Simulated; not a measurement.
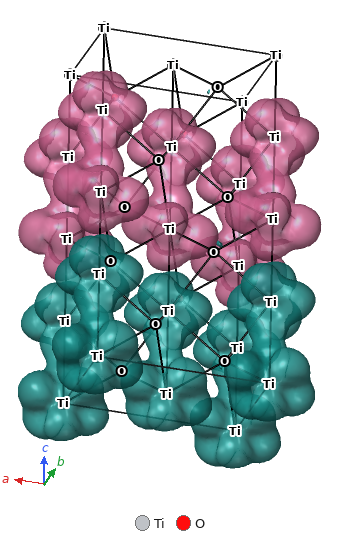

The picture shows: TiO. Isosurfaces of the spin density (up minus down) at +0.06 (teal) and −0.06 e/Å³ (pink), seen at an oblique angle. Sticks mark near contacts.

Space group C2/m; started from the NiAs prototype, which need not be the ambient phase; not relaxed (largest force 0.7 eV/Å); computed pressure about 4 GPa in this cell; Hubbard U of 3 eV on Ti d only; spin-polarised.

Computed with DFT PBE+U, scalar-relativistic, plane waves, PAW.

The density is the valence pseudo-density of a PAW calculation; it isn't the true density close to the nuclei.

### Describe the spin distribution.

The spin density sits on Ti: +1.3 μB (×4) and −1.3 μB (×4) in one cell of 16 atoms: antiferromagnetic in this solution, which needn't be the ground state, with some nearest magnetic neighbours parallel and some opposed. The cell of the calculation (8 atoms) carries 0.0 μB of net spin moment.

Run time: the PBE+U single point behind this (8 atoms in its input) took 77 s (wall time) on 2 threads of Arm Neoverse V2, with a peak memory of 1.3 GiB. The host was shared with other jobs. The program was a development build.
